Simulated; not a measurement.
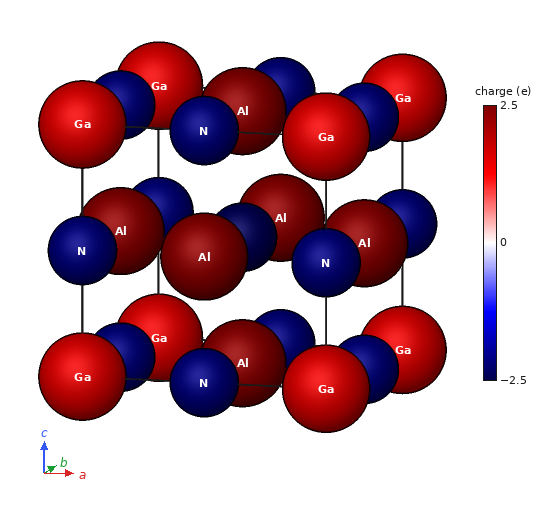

An orthographic spheres-only view of the structure, slightly off an axis. The simulation cell is outlined; an atom on or near a face, edge or corner is repeated at each equivalent position. The atoms of this Al$_{3}$GaN$_{4}$ cell are coloured by their Bader charge.

Run with DFT PBE, scalar-relativistic, plane waves, PAW and these settings: 420 eV cutoff, an 8×8×8 k-point grid, Gaussian smearing of 0.02 eV, no spin polarisation.

Q: Interpret the colouring.

A: Most positive: Al; most negative: N. Charges: about Al +2.5 e; Ga +1.7 e; N -2.5 to -2.2 e.

The structure comes from a structure type filled with these elements by a generator (whether the compound takes this form wasn't checked). Earlier steps of the study may have refined or changed the cell and positions. It was run through an electronic-structure code as a DFT input.

The PBE single point behind this (8 atoms in its input) took 3.2 min of wall time on one thread of Intel Xeon at 2.5 GHz (Skylake/Cascade Lake), with a peak memory of 0.44 GiB. The host was shared, so the time is rough. The program was a development build.
